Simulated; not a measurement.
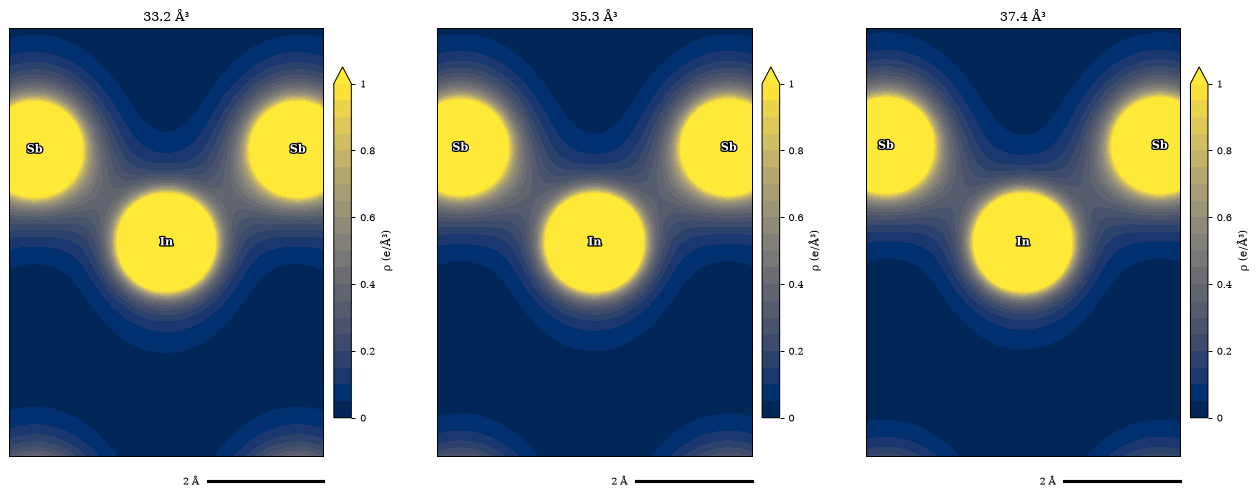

InSb. The valence charge density (pseudo) of cells scaled evenly to different volumes (given per atom above each panel), on the (11̄0) plane of each (indices in the axes of the cell below), at one length scale and on one colour scale.

Started from the zincblende prototype, which need not be the ambient phase.

The calculation used an electronic-structure code, DFT, r2SCAN, plane waves, PAW.

The largest cell:

```cif
data_structure
_symmetry_space_group_name_H-M 'P 1'
_symmetry_Int_Tables_number 1
_cell_length_a 4.7307
_cell_length_b 4.7307
_cell_length_c 4.7307
_cell_angle_alpha 60.000
_cell_angle_beta 60.000
_cell_angle_gamma 60.000
_cell_volume 74.86
loop_
_atom_site_label
_atom_site_type_symbol
_atom_site_fract_x
_atom_site_fract_y
_atom_site_fract_z
_atom_site_occupancy
In1 In 0.00000 0.00000 0.00000 1
Sb1 Sb 0.25000 0.25000 0.25000 1
```

| volume (Å³/atom) | In–Sb contact in the plane (Å) | ρ at its midpoint (e/Å³) | pressure (GPa) | 
| --- | --- | --- | --- |
| 33.20 | 2.783 | 0.381 | 3.0 | 
| 34.22 | 2.812 | ? | ? | 
| 35.27 | 2.840 | 0.352 | 0.0 | 
| 37.43 | 2.897 | 0.326 | −2.2 | 

What values belong in the row with question marks?

Over the known rows ln ρ falls by 1.37 per Å of In–Sb distance (a least-squares line), which gives 0.366 e/Å³ at 2.812 Å; the calculation gives 0.366 e/Å³. For the pressure, a straight line in volume between the neighbouring rows gives 1.5 GPa; the calculation gives 1.3.

Timing: 4 timed runs behind this (r2SCAN single point; inputs of 2 atoms) took 2.6 to 2.9 s of wall time each, on 2 threads of AMD EPYC 7R13 (Zen 3). Launch command: `dft run input.yaml --threads 2 --pin off --max-ram 20275MiB --backend cpu --events-out ev --progress --plain --runs-dir out`. The hosts were shared, so the times are rough. The program was a development build.
